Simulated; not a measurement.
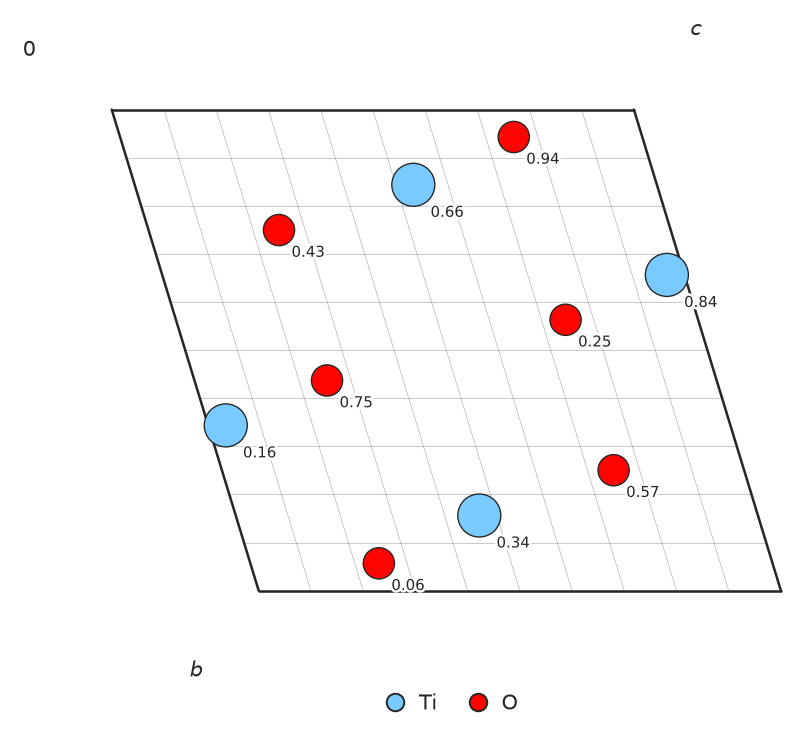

Plan of a unit cell projected along a (b down the page, c across); the numbers are heights as fractions of a, and atoms on the cell's edges are repeated. The grid marks tenths of b and c. Source: the end point of a relaxation (final pressure about 1.1 GPa) with DFT, PAW plane waves, r2scan; the starting structure was generated, so it need not be a known form of this composition. Symmetry computed with spglib at a tolerance of 0.002 Å; standard conventional cell.

a = 5.089 Å, b = 5.117 Å, c = 5.319 Å, α = 63.14°, β = 61.58°, γ = 61.73°.

> What does the cell contain?

4 Ti, 6 O: Ti2O3, Z = 2.

> Which space group?

P-1, No. 2, primitive triclinic.

> Give the fractional coordinates of all atoms, to two places.

| atom | x | y | z |
| --- | --- | --- | --- |
| Ti | 0.34 | 0.84 | 0.47 |
| Ti | 0.16 | 0.66 | 0.03 |
| Ti | 0.66 | 0.16 | 0.53 |
| Ti | 0.84 | 0.34 | 0.97 |
| O | 0.94 | 0.06 | 0.75 |
| O | 0.25 | 0.44 | 0.75 |
| O | 0.57 | 0.75 | 0.75 |
| O | 0.06 | 0.94 | 0.25 |
| O | 0.75 | 0.56 | 0.25 |
| O | 0.43 | 0.25 | 0.25 |

Cost: the run behind this (10 atoms in its input) needed 9.3 min of wall time on 2 threads of AMD EPYC 9R14 (Zen 4), with a peak memory of 0.99 GiB. Launch command: `dft run input.yaml --threads 2 --pin off --max-ram 4096MiB --backend cpu --events-out ev --progress --plain --runs-dir out`. The host was shared, so the time is rough. The program was a development build.
